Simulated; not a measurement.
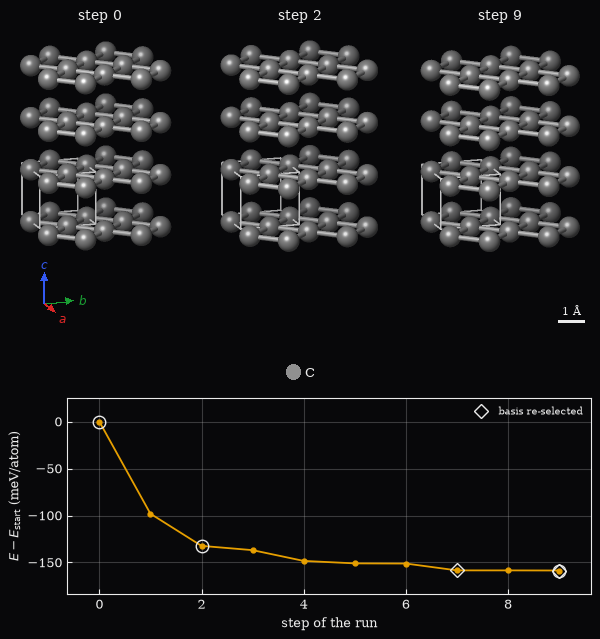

Frames of a relaxation of a crystal of C (a generated structure, set up in P4/nmm) (coarse preliminary run), marked on the history of the run. A ball-and-stick model of the cell of the calculation, repeated 2 × 2 × 3 with one cell outlined, seen slightly off an axis.

Computed with an electronic-structure code, DFT PBE, scalar-relativistic, plane waves, PAW.

Input file:
```yaml
crystal:
  lattice:
    - [2.25945331, 0.0, 0.0]
    - [0.0, 2.25945331, 0.0]
    - [0.0, 0.0, 2.06605819]
  atoms:
    - { symbol: C, position: [0.5, 0.0, 0.99750938] }
    - { symbol: C, position: [0.0, 0.5, 0.00249062] }
basis:
  ecutwfc: 420
kpoints:
  mp_grid: { grid: [8, 8, 8] }
hamiltonian:
  xc: pbe
scf:
  occupations: { method: gaussian, width: 0.1 }
  lower_state_search: "off"
output:
  forces: true
  stress: true
  eigenvalues: true
relax:
  adjacent_minimum: "off"
  f_tol: 0.04
  max_steps: 70
  cell: { stress_tol: 0.4 }
```

Run as
```bash
dft run input.yaml --threads 1 --pin off --max-ram 2560MiB --backend cpu --events-out ev --progress --plain --runs-dir out
```

### What happens along the run?

The largest moves relative to the cell, 0.005 Å, are those of C1 and C2. C1 goes along +c. The drawn cell changes as follows: a = b 2.259 → 2.401 Å (+6.2 %), c 2.066 → 2.005 Å (−3.0 %); the volume changes by +9.5 %. Some distances before and after: C1–C2 1.598 → 1.697 Å. Within 0.06 Å the space group is P4/mmm at the start and P4/mmm at the end; at a tighter tolerance it can be lower. The energy falls by 159 meV per atom in 7 accepted moves (9 points after the start). Largest force component: 0.14 eV/Å at the start, under 0.0001 eV/Å at the end. Pressure: 58.43 GPa at the start and 0.08 GPa at the end. At 2 points the geometry stayed and the basis and grid were re-selected for the new cell (energy shift of 7.3 meV per atom at most each time). The run took 16 s on 1 thread of Intel(R) Xeon(R) Processor @ 2.50GHz (Skylake/Cascade Lake), on a shared host, peak memory 0.29 GiB. Energy changes below include the shifts from bases selected anew. From step 0 to 2: volume +10.8 %, energy −132 meV per atom. From step 2 to 9: volume −1.1 %, energy −26.2 meV per atom.

Limits of the set-up: the k-point mesh may be coarse for a cell with partly filled bands.
